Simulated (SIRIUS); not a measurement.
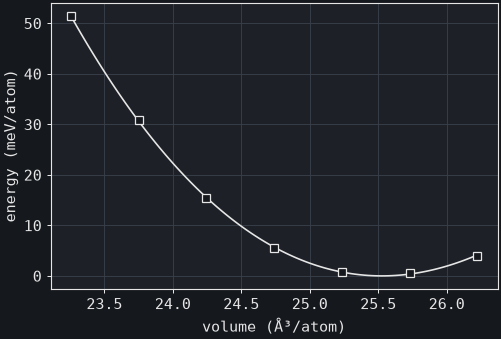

How it was computed, with SIRIUS 7.12.0: all-electron LAPW DFT, no spin polarisation; energies at scaled volumes of the given cell, shape and fractions fixed, counted from the fit's minimum, third-order Birch-Murnaghan fit. Level: RPBE.

| setting | value |
| --- | --- |
| k mesh | 9×9×9 |
| occupations | Fermi–Dirac |
| smearing width | 0.05 eV |
| potentials | all electron FP LAPW |
| program settings | basis apw+lo standard, gk cutoff 3.47 1/bohr, pw cutoff 20 1/bohr |

Cell as given: a = 2.914 Å, b = 2.914 Å, c = 2.914 Å, α = 90.00°, β = 90.00°, γ = 90.00°; 1 atom.

Figure. Energy against volume for Hf, space group Pm-3m (No. 221).

A third-order Birch–Murnaghan fit gives V0 = 25.53 Å³/atom, B0 = 72.3 GPa. The energy is 51.40 meV/atom at volume 23.25 Å³/atom and 4.02 meV/atom at 26.22 Å³/atom; the lowest computed point is at volume 25.73 Å³/atom (0.66 meV/atom), and no other minimum shows.

Timing: the RPBE equation of state behind this took 4.3 min of wall time on one thread of Arm Neoverse V2. The host was shared with other jobs.
